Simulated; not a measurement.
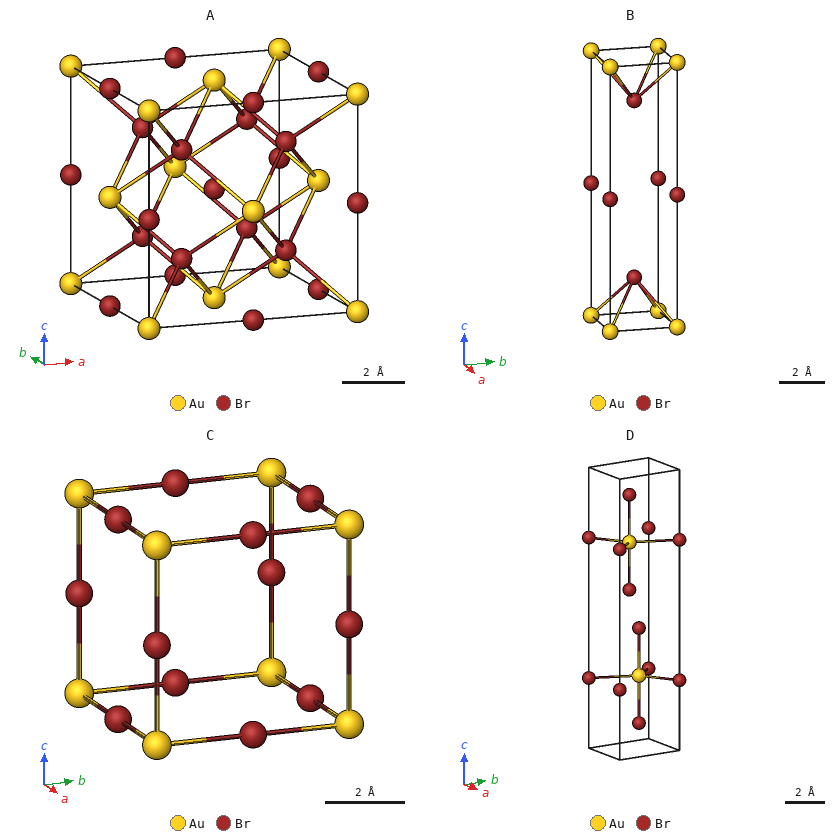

Four structures of AuBr3, each relaxed to rest (conventional cells in solid outline, small ones repeated, each panel with its own scale). Method: DFT PBE, scalar-relativistic, plane waves, PAW, without spin polarisation.

What are the structures shown?

Answer. A: D0₃ (BiF₃ or Fe₃Al type), Fm-3m; B: 4 atoms a cell on a primitive tetragonal lattice, P4/mmm; C: ReO₃ type, Pm-3m; D: 8 atoms a cell on a primitive hexagonal lattice, P6_3/mmc.

Which of these is lowest in energy, and how far above it do the others lie?

Answer. D, then C (+20 meV/atom), B (+350 meV/atom) and A (+555 meV/atom), energies at zero smearing.

Collect the results in a table.

Answer.
| panel | structure | E − E(lowest) (meV/atom) | volume (Å³/atom) | gap (eV) |
| --- | --- | --- | --- | --- |
| D | P6_3/mmc | 0 | 35.2 | metal |
| C | Pm-3m | 20 | 36.7 | metal |
| B | P4/mmm | 350 | 30.4 | metal |
| A | Fm-3m | 555 | 24.3 | metal |

Some of these may be structure types tried for this composition rather than known phases, and the most stable form need not be among them. Gaps are taken on the k-mesh, the band path or extra points of each run.

Timing: 4 timed runs behind this (PBE cell relaxation; inputs of 4 to 8 atoms) took 13 s to 3.1 min of wall time each, on one thread of Intel Xeon 6975P-C (Granite Rapids) or Intel Xeon Platinum 8375C (Ice Lake). The hosts were shared, so the times are rough. The program was a development build.
